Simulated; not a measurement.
**Run report: TiO2, GW calculation**

TiO2 (3 atoms in the cell), computed with DFT, HSE06, plane waves, PAW, no spin polarisation (unnamed code).

The structure was built on a prototype by a generator. Some settings of this run were made unusual or wrong on purpose. The geometry comes from this level: r2SCAN.

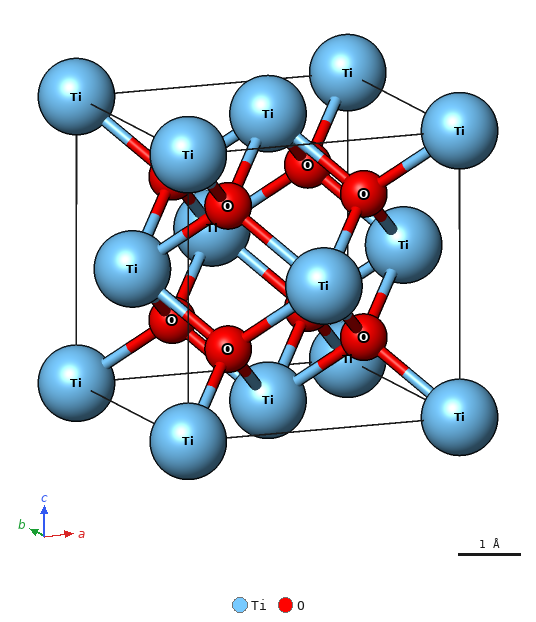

*The input geometry (ball-and-stick view of the cell 4 times as large as that of the calculation, set on its symmetry axes, seen slightly off an axis). An atom can appear more than once, as a periodic image.*

Near neighbours in the periodic cell (some may lie outside the picture): Ti has 8 O at 2.08 Å; O has 4 Ti at 2.08 Å.

## The input
```yaml
crystal:
  lattice:
    - [0.0, 2.3968272579, 2.3968272579]
    - [2.3968272579, 0.0, 2.3968272579]
    - [2.3968272579, 2.3968272579, 0.0]
  atoms:
    - { symbol: Ti, position: [0.0, 0.0, 0.0] }
    - { symbol: O, position: [0.25, 0.25, 0.25] }
    - { symbol: O, position: [0.75, 0.75, 0.75] }
kpoints:
  mp_grid: { grid: [4, 4, 4] }
hamiltonian:
  xc: hse06
scf:
  occupations: { method: fixed }
gw:
  n_empty_bands: 8
  ecut_chi: 80
  qp_bands: [v1, c1]
  qp_kpoints: band_edges
  screening: { model: contour_deformation }
```

Run as:
```bash
dft run input.yaml --threads 4 --pin off --max-ram 3686MiB --backend cpu --events-out ev --progress --plain --runs-dir out
```

## Log
```
Engine: dft, aarch64-unknown-linux-gnu
Pseudopotentials: kind: paw
Pseudopotential: Ti, paw, valence charge 12, recommended cutoff 420 eV (normal), Ti.paw
Pseudopotential: O, paw, valence charge 6, recommended cutoff 420 eV (normal), O.paw
Functional definition: HSE06
  parameter a = 0.25
  parameter omega = 0.11/bohr
  exchange = pbe_x - a*pbe_x_sr(omega) + a*exact_x_sr(omega)
  correlation = pbe_c
davidson cushion auto → on  (no smearing: the cushion is to keep the highest requested band from converging to the state above it; pin scf.eigensolver.cushion to override)
Crystal: 3 atoms, lattice volume = 27.538 Å³
Basis set: ecut = 420 eV, 537 PW (Γ)
Bands: 16, of which v1, the nominal top of the filled ones, is band 12 counted from 1 (11 counted from 0)
Symmetry: 48 space group operations
Space group: Fm-3m (ITA 225), of the structure as read, at distance tolerance 3.0e-5 Å
k-points: 8 of 64
Non-local potential: Ti, projectors of the file, l = 0: 3, l = 1: 2, l = 2: 3, l = 3: 1
Non-local potential: O, projectors of the file, l = 0: 2, l = 1: 2, l = 2: 1
PAW form: soft (Blöchl's): semilocal exchange-correlation on the pseudo side does not see the compensation charge
PAW frozen core: Ti, regenerated for the run's functional, and the local potential with it (the file was generated under x = pbe(κ = 0.804, μ = 0.2195149727645171), c = pbe(β = 0.06672455060314922))
PAW frozen core: O, regenerated for the run's functional, and the local potential with it (the file was generated under x = pbe(κ = 0.804, μ = 0.2195149727645171), c = pbe(β = 0.06672455060314922))
PAW one-centre angular grid: Ti, 590 points (default); XC on 64 Gauss nodes
PAW one-centre angular grid: O, 110 points (default); XC on 96 Gauss nodes
Initial density: superposition of atomic densities (neutral atoms: chi_scale 0, normalization atom), corrected by the library's trained network
Initial wavefunctions: pseudopotential atomic-orbital guess
Functional: x = pbe(κ = 0.804, μ = 0.2195149727645171), c = pbe(β = 0.06672455060314922), warm-up for x = pbe(κ = 0.804, μ = 0.2195149727645171) + 0.25 (exact − pbe) at short range (hse, ω = 0.20786987370883472 Å⁻¹), c = pbe(β = 0.06672455060314922); HSE06 as pw.x's `hse` composes it (authors' and Libxc's form: `xc: wpbeh`)
SCF iter   1: F=—  HF=-3637.822288 eV  |F-HF|=—  |Δ(HF+E_count)|=         —  Δρ=3.64e-3  dr2=1.86e-3  ethr=1.77e-3  ⟨swp⟩=4.8  Hψ=532  notcnv=0
preconditioner: auto → none  [insulator: Δε(μ)=1.167 eV  Ē_g=9.973 eV  n_scr=14 (ndim 8)  ℏωp=28.3 eV  f_vac=0.023]
SCF iter   2: F=—  HF=-3637.824208 eV  |F-HF|=—  |Δ(HF+E_count)|=   1.92e-3  Δρ=3.91e-3  dr2=3.78e-3  ethr=7.76e-6  ⟨swp⟩=4.1  Hψ=428  notcnv=0
SCF iter   3: F=—  HF=-3637.823807 eV  |F-HF|=—  |Δ(HF+E_count)|=   4.01e-4  Δρ=1.70e-3  dr2=4.78e-4  ethr=7.76e-6  ⟨swp⟩=3.0  Hψ=327  notcnv=0
iter 4 solved again at ethr=8.69e-8 eV; its pass at ethr=1.99e-6 eV (dr2=2.08e-5 eV) is discarded
SCF iter   4: F=-3637.823970 eV  HF=-3637.823970 eV  |F-HF|=1.92e-7  |Δ(HF+E_count)|=   1.62e-4  Δρ=3.47e-4  dr2=2.05e-5  ethr=8.69e-8  ⟨swp⟩=3.0  Hψ=629  notcnv=0
SCF 1 stopped early in 4 iterations: F = -3637.823970 eV  dr2 = 2.05e-5
  greatest PAW one-centre occupation: 0.999 electrons in one spin orbital (limit 2), on the Ti atom at site 0 (counted from 0), in its partial waves of l = 0
Initial density: handed on by an earlier stage of this run
Initial wavefunctions: those handed on with the density
Functional: x = pbe(κ = 0.804, μ = 0.2195149727645171) + 0.25 (exact − pbe) at short range (hse, ω = 0.20786987370883472 Å⁻¹), c = pbe(β = 0.06672455060314922); HSE06 as pw.x's `hse` composes it (authors' and Libxc's form: `xc: wpbeh`)
Exchange kernel: α = 0.2500, screened, ω = 0.2079 Å⁻¹, Wigner–Seitz truncation, v(0) = 991.8650 eV·Å³, q-mesh 4×4×4, nearest image of the exchange supercell L = 13.56 Å, pair-density grid 15×15×15, without the augmentation charges, whose exchange is taken in its separable form by FFT convolution over the k-point mesh (sized by the pseudopotential files, 20×20×20 at the most), smooth part of the exact exchange by density-matrix convolution
Frozen-core exchange: fock
SCF iter   1: F=—  HF=-3637.190689 eV  |F-HF|=—  |Δ(HF+E_count)|=         —  Δρ=4.26e-2  dr2=6.89e-1  ethr=8.56e-7  ⟨swp⟩=7.2  Hψ=691  notcnv=0
preconditioner: auto → none  [insulator: Δε(μ)=3.536 eV  Ē_g=12.950 eV  n_scr=14 (ndim 8)  ℏωp=28.3 eV  f_vac=0.027]
SCF iter   2: F=—  HF=-3637.150689 eV  |F-HF|=—  |Δ(HF+E_count)|=   4.00e-2  Δρ=4.96e-2  dr2=6.75e-1  ethr=8.56e-7  ⟨swp⟩=6.5  Hψ=649  notcnv=0
SCF iter   3: F=—  HF=-3637.017858 eV  |F-HF|=—  |Δ(HF+E_count)|=   1.33e-1  Δρ=5.97e-3  dr2=1.26e-2  ethr=8.56e-7  ⟨swp⟩=5.5  Hψ=618  notcnv=0
SCF iter   4: F=—  HF=-3637.038536 eV  |F-HF|=—  |Δ(HF+E_count)|=   2.07e-2  Δρ=3.71e-3  dr2=5.38e-3  ethr=8.56e-7  ⟨swp⟩=4.0  Hψ=491  notcnv=0
SCF iter   5: F=—  HF=-3637.037277 eV  |F-HF|=—  |Δ(HF+E_count)|=   1.26e-3  Δρ=8.37e-4  dr2=8.69e-5  ethr=8.56e-7  ⟨swp⟩=4.0  Hψ=440  notcnv=0
SCF iter   6: F=-3637.037586 eV  HF=-3637.037588 eV  |F-HF|=2.12e-6  |Δ(HF+E_count)|=   3.11e-4  Δρ=2.45e-4  dr2=5.89e-6  ethr=2.76e-7  ⟨swp⟩=3.0  Hψ=364  notcnv=0
SCF 2 stopped early in 6 iterations: F = -3637.037586 eV  dr2 = 5.89e-6
hybrid outer 1: dexx = +2.644e-2 eV, tail = 8.33e-5 eV
Exchange kernel: α = 0.2500, screened, ω = 0.2079 Å⁻¹, Wigner–Seitz truncation, v(0) = 991.8650 eV·Å³, q-mesh 4×4×4, nearest image of the exchange supercell L = 13.56 Å, pair-density grid 15×15×15, without the augmentation charges, whose exchange is taken in its separable form by FFT convolution over the k-point mesh (sized by the pseudopotential files, 20×20×20 at the most), smooth part of the exact exchange by density-matrix convolution
Frozen-core exchange: fock
SCF iter   1: F=—  HF=-3637.036935 eV  |F-HF|=—  |Δ(HF+E_count)|=         —  Δρ=2.18e-4  dr2=1.27e-5  ethr=1.73e-6  ⟨swp⟩=3.0  Hψ=317  notcnv=0
preconditioner: auto → none  [insulator: Δε(μ)=2.635 eV  Ē_g=12.157 eV  n_scr=14 (ndim 8)  ℏωp=28.3 eV  f_vac=0.027]
iter 2 solved again at ethr=6.12e-10 eV; its pass at ethr=5.17e-8 eV (dr2=1.47e-7 eV) is discarded
SCF iter   2: F=—  HF=-3637.036932 eV  |F-HF|=—  |Δ(HF+E_count)|=   2.48e-6  Δρ=3.30e-5  dr2=3.39e-7  ethr=6.12e-10  ⟨swp⟩=3.5  Hψ=681  notcnv=0
SCF iter   3: F=—  HF=-3637.036935 eV  |F-HF|=—  |Δ(HF+E_count)|=   2.56e-6  Δρ=4.08e-5  dr2=4.63e-7  ethr=6.12e-10  ⟨swp⟩=3.8  Hψ=424  notcnv=0
SCF iter   4: F=-3637.036935 eV  HF=-3637.036935 eV  |F-HF|=2.68e-11  |Δ(HF+E_count)|=   1.18e-7  Δρ=8.72e-7  dr2=1.09e-8  ethr=6.12e-10  ⟨swp⟩=4.0  Hψ=378  notcnv=0
SCF 3 converged in 4 iterations: F = -3637.036935 eV  dr2 = 1.09e-8
```

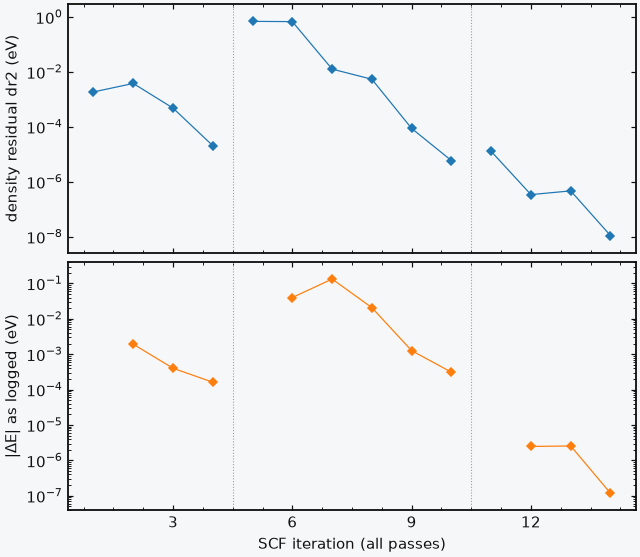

*Convergence of the self-consistent field: density residual dr2 and size of the energy change against the SCF iteration. The run starts with a semilocal functional; after that each stretch between dotted lines is one SCF of the hybrid functional between two exact rebuilds of the exchange operator by the outer loop. Early passes are stopped at a loose threshold.*

The passes take 4, 6 and 4 iterations.

```
hybrid outer 2: dexx = +2.835e-6 eV, tail = 5.74e-8 eV, Δε = 1.86e-3 eV (about 5.43e-5 eV left of the loop's levels)
NSCF: frozen V_eff on 8 k-points
Exchange-term sweep: 0 of 8 (spin, k) points
Exchange-term sweep: 1 of 8 (spin, k) points
Exchange-term sweep: 2 of 8 (spin, k) points
Exchange-term sweep: 3 of 8 (spin, k) points
Exchange-term sweep: 4 of 8 (spin, k) points
Exchange-term sweep: 5 of 8 (spin, k) points
Exchange-term sweep: 6 of 8 (spin, k) points
Exchange-term sweep: 7 of 8 (spin, k) points
Exchange-term sweep: 8 of 8 (spin, k) points
G₀W₀ screening: q 1/8
G₀W₀ screening: q 2/8 (q-point 5)
G₀W₀ screening: q 3/8 (q-point 6)
G₀W₀ screening: q 4/8 (q-point 2)
G₀W₀ screening: q 5/8 (q-point 4)
G₀W₀ screening: q 6/8 (q-point 8)
G₀W₀ screening: q 7/8 (q-point 3)
G₀W₀ screening: q 8/8 (q-point 7)
G₀W₀ self-energy: k 1/6
G₀W₀ self-energy: k 2/6
G₀W₀ self-energy: k 3/6
G₀W₀ self-energy: k 4/6
G₀W₀ self-energy: k 5/6
G₀W₀ self-energy: k 6/6
NSCF: frozen V_eff on 1 k-points
hybrid SCF converged: 2 outer / 10 inner (+4 warm-up), last move |dexx| = 2.83e-6 eV, tail = 5.74e-8 eV
Stability not checked: this state was not tested for a lower state beside it, because the functional holds exact exchange (a hybrid, or Hartree-Fock), whose exchange loop this test does not read (fock_operator; see scf.lower_state_search)
Free energy (F): -3637.036935 eV
Frozen-core exchange: fock
Harris-Foulkes:  -3637.036935 eV  (|F-HF|=2.68e-11)
Internal energy: -3637.036935 eV  (E = F + TS)
E sigma→0 (E₀):  -3637.036935 eV
Fermi energy:    11.456932 eV
--- Per-component energies (eV) ---
  E_band       = -195.276598
  E_kinetic    = 626.021676
  E_local      = -1280.577749  (includes V_loc(G=0)·N_el)
  E_nonlocal   = 93.020892
  E_hartree    = 483.301935
  E_xc         = -199.018564
  E_vxc        = -249.984187  (∫ρ·V_xc dr)
  E_exx        = -78.547752  (= α·E_x^exact, valence–valence)
  E_paw        = -1328.861633  (= ΣΔE_a)
  E_vpaw       = -193.270323  (= ΣTr[D̂ρ^β])
  E_aug_tail   = 0.005024  (compensation charges beyond the density's cutoff)
  E_ewald      = -1952.155506
  E_core_change = -0.225258  (= ΣΔE_core)
  E_smearing   = -0.000000  (= −TS)
  E_closure    = -0.000000  (closes the sum)
  Σ components = -3637.036935   (vs F -3637.036935, Δ=0.00e0)
--- Band table (eV; the first three rows and the last of 8) ---
  k-point 0: bands = ["-50.7420", "-25.1604", "-25.1604", "-25.1604", "-10.2035", "-6.0937", "4.8003", "4.8003", "4.8003", "10.4554", "10.4554", "10.4554", "14.0880", "14.0880"]
  k-point 1: bands = ["-50.7297", "-25.3058", "-25.1790", "-25.1790", "-9.4820", "-6.8641", "5.3669", "5.3669", "6.3187", "9.0034", "9.3472", "9.3472", "14.6803", "14.6803"]
  k-point 2: bands = ["-50.7174", "-25.4456", "-25.1977", "-25.1977", "-8.5119", "-7.7146", "6.0245", "6.0245", "7.7205", "7.7394", "8.5949", "8.5949", "14.4268", "14.4268"]
  k-point 7: bands = ["-50.7091", "-25.3538", "-25.3538", "-25.2511", "-7.9264", "-7.9264", "4.6454", "4.8972", "7.6997", "7.6997", "9.2647", "11.1872", "14.9490", "15.2481"]
  guard bands above this table: 2 of the run's 16 bands. The solve was not asked for them (output.publish_guard_bands: true or output.eigenvalues: true publishes all)
--- G₀W₀: contour deformation, 6 samples at zero and on the imaginary axis and 1 off it, 64 q-points, 8 empty bands' worth ---
  eigenvalues of the whole cell's RPA ε∞ on this k-mesh (on a slab, of 1 + 4πα/V) = 6.1943, 6.1943, 6.1943; static W/v taken at q = 0 is 0.161440
  bands read: the sum over 20 bands ends inside a degenerate multiplet in 5 slots, whose members it reads at an even weight; the widest, k=0: bands 19 to 21 (counted from 1) at 2/3 each
  gw.qp_kpoints: band_edges: 6 of 8 stored k-points solved, in 1 pass; an edge of the gap read off the rows below is read off those points alone
    valence top: of the k-points left out ik 4 came nearest to being solved in a further pass, in band 12 (counted from 1, as in the quasiparticle table): it holds the edge there only if its correction is more favourable than any solved in that band by at least 1.606 eV; those differ by 0.124 eV
    conduction bottom: of the k-points left out ik 1 came nearest to being solved in a further pass, in band 13 (counted from 1, as in the quasiparticle table): it holds the edge there only if its correction is more favourable than any solved in that band by at least 0.518 eV; those differ by 0.090 eV
    ik  band        ε_KS         Σx   Σc(E_QP)       V_xc       Z   E_QP_lin       E_QP  E_QP is
     0    12     10.4554   -26.3931     4.9631   -22.5997  0.7500    11.6076    11.6250  root
     0    13     14.0880   -11.9837    -6.1479   -19.5441  0.7381    15.5377    15.5006  root
     2    12      8.5949   -25.9464     5.2955   -21.7581  0.7294     9.6812     9.7020  root
     2    13     14.4268   -12.5506    -6.2187   -20.1975  0.7324    15.8946    15.8551  root
     3    12     10.2004   -26.4183     4.8805   -22.7423  0.7465    11.3861    11.4049  root
     3    13     14.4994   -12.0780    -6.5172   -19.9879  0.7267    15.9320    15.8921  root
     5    12     10.1053   -26.1812     4.6651   -22.7472  0.7451    11.3171    11.3363  root
     5    13     14.3880   -12.6376    -6.0189   -20.0851  0.7368    15.8546    15.8165  root
     6    12     11.4569   -26.7469     4.7170   -23.2472  0.7575    12.6577    12.6741  root
     6    13     14.8114   -12.3216    -5.8443   -19.5041  0.7344    16.1846    16.1496  root
     7    12     11.1872   -26.6024     4.7662   -23.0321  0.7558    12.3667    12.3831  root
     7    13     14.9490   -12.3050    -6.7188   -20.3820  0.7164    16.3483    16.3072  root
```

## What the run reported

| quantity | value |
| --- | --- |
| outcome | converged |
| space group (tolerance 0.01 Å) | Fm-3m (225) |
| electrons treated | 24 |
| free energy | −3637.0369 eV |
| Fermi energy | 11.457 eV |
| gap on the k-point mesh | 2.63 eV |
| quasiparticle gap on the mesh | 2.83 eV |
| hardware | 4 threads of Arm Neoverse V2, 24 GiB of memory available, shared host |
| wall time | 5.3 s (CPU time 16 s) |
| peak memory | 0.49 GiB |

## Diagnosis

Some settings of this run were drawn to be unusual or wrong. It converged; results that depend on the unusual settings are not reference values. The GW levels are not extrapolated in basis or mesh.
